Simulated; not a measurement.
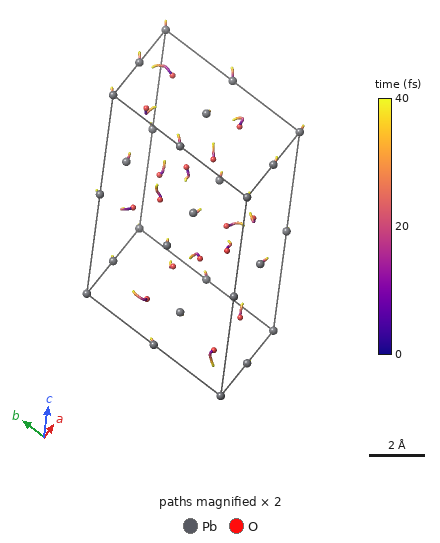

A Born-Oppenheimer molecular dynamics run of a 24-atom cell of PbO₂ (built on the fluorite type), 40 fs long. Dots mark each atom's position at evenly spaced times, coloured by time; spheres stand at the starting positions. The excursions are magnified 2 times. Seen from a free direction in the reduced simulation cell.

Computed with an electronic-structure code, DFT, PBEsol, plane waves, PAW. Set-up: plane-wave cutoff 420 eV; k-point mesh 2 × 2 × 2; Fermi-Dirac smearing 0.052 eV; Langevin thermostat and barostat (NPT); set temperature 600 K; time step 1 fs.

> How do the atoms move?

Root-mean-square distances from the starting positions over the second half, with the common drift of all atoms taken out: O 0.19 Å, Pb 0.09 Å. The run lasts only 40 fs, too short to tell vibration from diffusion. The conserved quantity stays between −0.0033 and 0.051 meV per atom of its start. A straight-line fit has a slope that amounts to −0.013 meV per atom over 40 fs (under 0.1 % of the mean kinetic energy), its mean offset in the second half is under 0.1 %, and the ripple about the line is 0.2 % of the kinetic energy's fluctuation. With a drift under 2 % and a ripple under 7 %, the integration is accurate.

Limits of the set-up: the k-point mesh may be coarse for a cell with partly filled bands.

The run took 5.7 min on 4 threads of Arm Neoverse N1, with other jobs on the host, peak memory 1.4 GiB.
